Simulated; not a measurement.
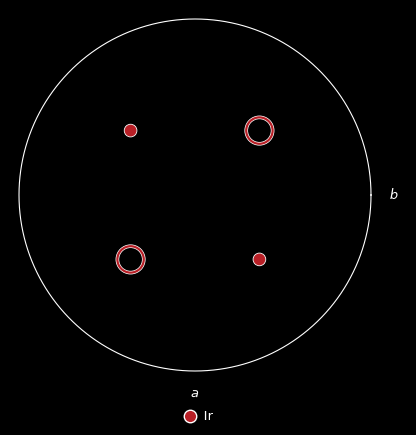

Directions from one iridium atom at (0, 0, 1/2) to its bonded neighbours, in stereographic projection down c (filled: above the plane of the page or in it, open: below). Crystal: Ir, coordinates from a relaxation with DFT r2SCAN, scalar-relativistic, plane waves, PAW; the starting structure was generated, so it need not be a known form of this composition. Symmetry computed with spglib at a tolerance of 0.002 Å; standard conventional cell.

Neighbours are counted up to 2.68 Å for Ir.

```yaml
crystal:
  lattice:
    - [5.52474, 0.00000, 0.00000]
    - [0.00000, 5.52474, 0.00000]
    - [0.00000, 0.00000, 5.52474]
  atoms:
    - { symbol: Ir, position: [0.00000, 0.00000, 0.50000] }
    - { symbol: Ir, position: [0.25000, 0.75000, 0.25000] }
    - { symbol: Ir, position: [0.00000, 0.50000, 0.00000] }
    - { symbol: Ir, position: [0.25000, 0.25000, 0.75000] }
    - { symbol: Ir, position: [0.50000, 0.00000, 0.00000] }
    - { symbol: Ir, position: [0.75000, 0.75000, 0.75000] }
    - { symbol: Ir, position: [0.50000, 0.50000, 0.50000] }
    - { symbol: Ir, position: [0.75000, 0.25000, 0.25000] }
```

Question: How many neighbours are there, and at what angles?

Answer: 4: 4 Ir at 2.39 Å. Angles between bonds: 109° (6×).

Question: What is the site's symmetry in the crystal?

Answer: Point group -43m (Td), order 24: three −4 axes, four threefold axes, six mirror planes. In No. 227, Fd-3m, origin choice 1 this is Wyckoff position 8b.

Timing: the r2SCAN cell relaxation behind this (2 atoms in its input) took 66 s of wall time on one thread (processor not recorded). The program was a development build.
